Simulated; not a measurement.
This input was run:

```yaml
crystal:
  lattice:
    - [4.1720878, 0.0, 0.0]
    - [0.0, 4.1720878, 0.0]
    - [0.0, 0.0, 4.13078]
  atoms:
    - { symbol: Si, position: [0.0, 0.0, 0.5] }
    - { symbol: Si, position: [0.5, 0.0, 0.0] }
    - { symbol: Si, position: [0.0, 0.5, 0.0] }
    - { symbol: "N", position: [0.23952, 0.23952, 0.76048] }
    - { symbol: "N", position: [0.76048, 0.76048, 0.76048] }
    - { symbol: "N", position: [0.23952, 0.76048, 0.23952] }
    - { symbol: "N", position: [0.76048, 0.23952, 0.23952] }
hamiltonian:
  xc: pbe
  pseudopotentials: { kind: paw }
kpoints:
  mp_grid: { grid: [6, 6, 6] }
  band_path:
    path:
      - [[0.0, 0.0, 0.0], [0.0, 0.5, 0.0], [0.5, 0.5, 0.0], [0.0, 0.0, 0.0], [0.0, 0.0, 0.5], [0.0, 0.5, 0.5], [0.5, 0.5, 0.5], [0.0, 0.0, 0.5]]
      - [[0.0, 0.5, 0.0], [0.0, 0.5, 0.5]]
      - [[0.5, 0.5, 0.0], [0.5, 0.5, 0.5]]
    npoints: 10
scf:
  occupations: { method: fermi_dirac, width: 0.05 }
  n_extra_bands: 17
output:
  forces: true
  stress: true
  eigenvalues: true
  fatbands: true
```

System: Si₃N₄, space group P-42m, 7 atoms in the cell.

PBE, built-in PAW, no spin polarisation, no spin-orbit coupling, 6×6×6 k mesh, 420 eV cutoff.

What does the calculation give for the electronic structure? The path is Γ–X–M–Γ–Z–R–A–Z|X–R|M–A.

The material is gapped. The gap along this path is 2.62 eV and indirect, from the valence-band top at A to the conduction-band bottom at Γ; the smallest direct gap is 2.84 eV, at Γ. The top valence level at A is a single band, not degenerate (spin aside). The next level lies only 0.07 eV lower. The top valence band spans 0.6 eV and the lowest conduction band 3.5 eV. The direct gaps are 5.37 eV at Z, 2.84 eV at Γ and 5.40 eV at A.

The cell is under a strain of +1 % (biaxial). LDA, GGA and most meta-GGA functionals understate gaps. The cell is at −5 GPa in this functional. The cell was built by a generator and needn't be a form met in nature.

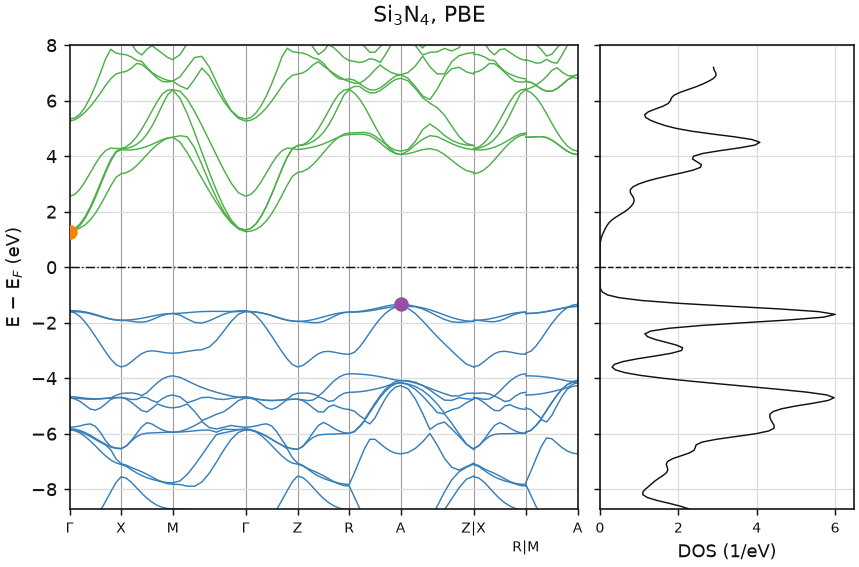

Band structure and density of states. Energies are counted from the Fermi level. The DOS curve is built from the levels of the k mesh with Gaussians 0.55 eV wide, which also blur the band edges; ripples of that width can come from the mesh.

Time and hardware: the PBE band structure behind this (7 atoms in its input) needed 6.6 s on 4 threads of Arm Neoverse V2, with a peak memory of 0.38 GiB. The command was `dft run input.yaml --threads 4 --pin off --max-ram 11264MiB --backend cpu --events-out ev --progress --plain --runs-dir out`. The host was shared, and the program was a development build.
